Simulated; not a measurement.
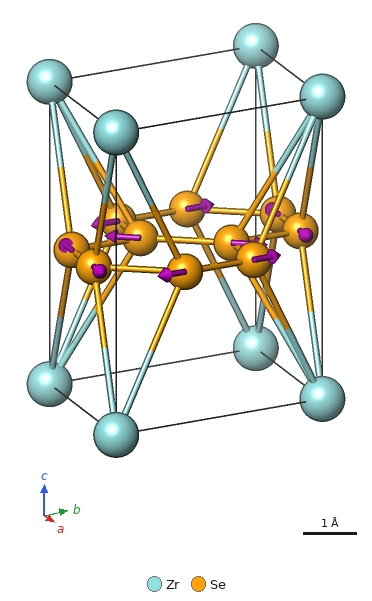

This is a relaxation of crystalline ZrSe₆ (a generated structure, set up in P6/mmm) (coarse preliminary run). The starting structure is drawn; purple arrows show the displacements (the part carried along by the change of the cell is left out), magnified 3 times.

Style: ball-and-stick. Shown: the cell of the calculation, slightly off an axis.

Level of theory: DFT PBE, scalar-relativistic, plane waves, PAW. Settings: plane-wave cutoff 420 eV; k-point mesh 6 × 6 × 4; occupations gaussian; smearing width 0.1 eV; no spin polarisation; cell and atoms relaxed; force threshold 0.04 eV/Å; at most 70 steps.

**What did the optimiser do to the structure, and how much energy did it gain?**

After 20 accepted moves (23 points after the start) the energy has fallen by 60.504 eV per cell of the calculation. Largest force component: 1.2 eV/Å at the start, 0.023 eV/Å at the end. The pressure goes from 140.34 to −0.05 GPa. The line search rejected the trial step at point 20 of the run, counted from 0. At 2 points the geometry stayed and the basis and grid were re-selected for the new cell (energy shift of 1.627 eV per cell of the calculation at most each time). The largest moves relative to the cell, 0.24 Å, are those of Se atoms. Zr stays in place. The drawn cell changes as follows: a = b 5.442 → 8.396 Å (+54.3 %), c 5.885 → 3.268 Å (−44.5 %); the volume changes by +32.2 %. Near-neighbour distances that change, for instance: Se–Se 5.885 → 3.268 Å, Zr–Zr 5.885 → 3.268 Å, Se–Se 3.144 → 5.075 Å, Se–Se 1.819 → 3.292 Å. Near contacts open: Se–Se (1.82 → 3.29 Å). Among the angles between lasting bonds that change: Zr–Se–Zr 116.8° → 65.3°, Zr–Se–Se 74.8° → 65.1°. The space group stays P6/mmm (No. 191). Cost: 8.4 min on 1 thread of Arm Neoverse V1 (shared host), peak memory 0.58 GiB.
